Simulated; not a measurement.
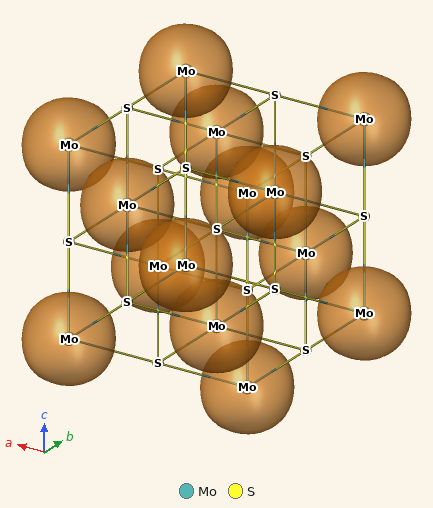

MoS. Isosurface of the magnetisation density (up minus down) at +0.15 e/Å³ (orange), seen at an oblique angle. Sticks mark near contacts.

Space group Fm-3m; started from the rock salt prototype, which need not be the ambient phase; Hubbard U of 4.38 eV on Mo d only; spin-polarised.

Computed with an electronic-structure code, DFT r2SCAN+U, scalar-relativistic, plane waves, PAW.

Q: Describe the spin distribution.

A: The largest spin moments sit on Mo: +3.3 μB (×4) in one cell of 8 atoms, with smaller moments on other sites: S (up to −0.13 μB): parallel main moments, as they must be, since the calculation's own cell holds one magnetic site. The cell of the calculation (2 atoms) carries 4.0 μB of net spin moment.

Cost: the r2SCAN+U single point behind this (2 atoms in its input) took 61 s (wall time) on one thread of Intel Xeon at 2.5 GHz (Skylake/Cascade Lake), with a peak memory of 0.6 GiB. The host was shared with other jobs. The program was a development build.
